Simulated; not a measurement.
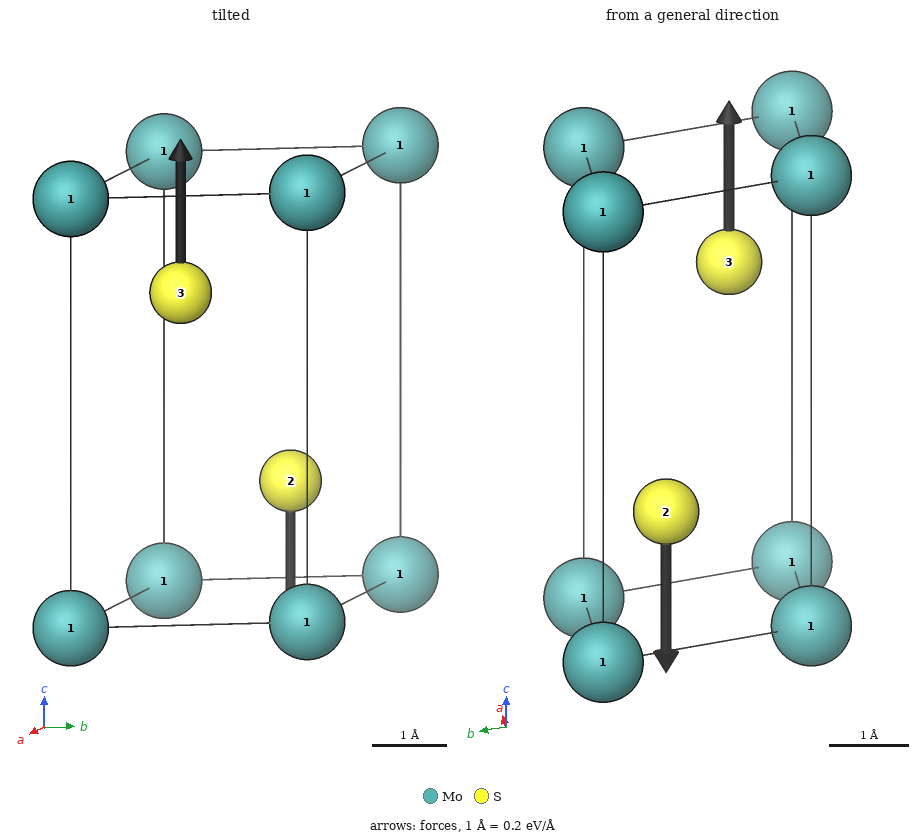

The image is a spheres-only drawing of a crystal, viewed slightly off an axis and from a general direction. The frame is the simulation cell; atoms at its boundary are shown with their periodic copies. The arrows are the computed forces on the atoms.

System: MoS2. The numbers come from an electronic-structure code, DFT, HSE06, plane waves, PAW, using a cutoff energy of 420 eV, 6×6×2 k-points, Fermi-Dirac smearing of 0.02 eV, no spin polarisation.

**Is the structure at a minimum of the energy?**

No. The atoms still feel forces of up to about 0.35 eV/Å, far above a usual threshold of 0.01 to 0.03 eV/Å.

**Which atom is furthest from force balance?**

S2 and S3, about 0.35 eV/Å.

Provenance: a structure type filled with these elements by a generator (whether the compound takes this form wasn't checked). Earlier steps of the study may have refined or changed the cell and positions. It was the input of a calculation with the program.

Cost: the HSE06 single point behind this (3 atoms in its input) took 9.3 s of wall time on 4 threads (processor not recorded). Launch command: `dft run input.yaml --threads 4 --pin off --max-ram 3686MiB --backend cpu --events-out ev --progress --plain --runs-dir out`. The program was a development build.
